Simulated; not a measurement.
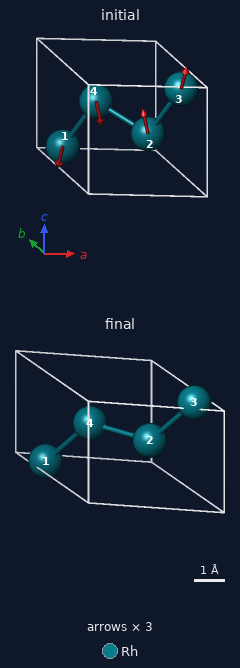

The structure of a crystal of Rh (built on the alpha-gallium_64 type) (coarse preliminary run) before (top) and after (bottom) a relaxation, at one scale. The red arrows give the displacements (the part carried along by the change of the cell is left out), 3 times their true length.

A ball-and-stick model of the cell of the calculation, seen from a free direction.

Case: alpha-gallium type (Cmce, No. 64).

Method: DFT PBE, scalar-relativistic, plane waves, PAW. Set-up: plane-wave cutoff 420 eV; k-point mesh 6 × 6 × 4; occupations gaussian; smearing width 0.1 eV; no spin polarisation; cell and atoms relaxed; force threshold 0.04 eV/Å; at most 70 steps.

**Describe what moved and what it gained.**

The largest moves relative to the cell, 0.31 Å, are those of Rh1, Rh2, Rh3 and Rh4. Rh2 goes roughly along [0 1 3]. The drawn cell changes as follows: a = b 4.025 → 4.657 Å (+15.7 %), c 4.096 → 3.812 Å (−6.9 %), γ 118.9° → 131.3°; the volume changes by +6.8 %. Near-neighbour distances that change, for instance: Rh1–Rh2 3.380 → 2.704 Å, Rh1–Rh3 2.210 → 2.434 Å, Rh1–Rh2 (another image) 2.481 → 2.704 Å, Rh1–Rh4 2.454 → 2.627 Å. New near contacts form: Rh1–Rh2 (3.38 → 2.70 Å), Rh3–Rh4 (3.38 → 2.70 Å). The space group (tolerance 0.01 Å) goes from Cmce (No. 64) to Fmmm (No. 69). The energy falls by 2.215 eV per cell of the calculation in 9 accepted moves (11 points after the start). Largest force component: 0.6 eV/Å at the start, 0.027 eV/Å at the end. Pressure: 42.49 GPa at the start and −0.16 GPa at the end. The SCF was repeated twice at an unchanged geometry on a basis and grid sized afresh for the cell, which shifted the energy by 87.7 meV per cell of the calculation at most.

Limits of the set-up: the k-point mesh may be coarse for a cell with partly filled bands.

Cost: the PBE cell relaxation behind this (4 atoms in its input) needed 56 s of wall time on one thread (processor not recorded). The program was a development build.
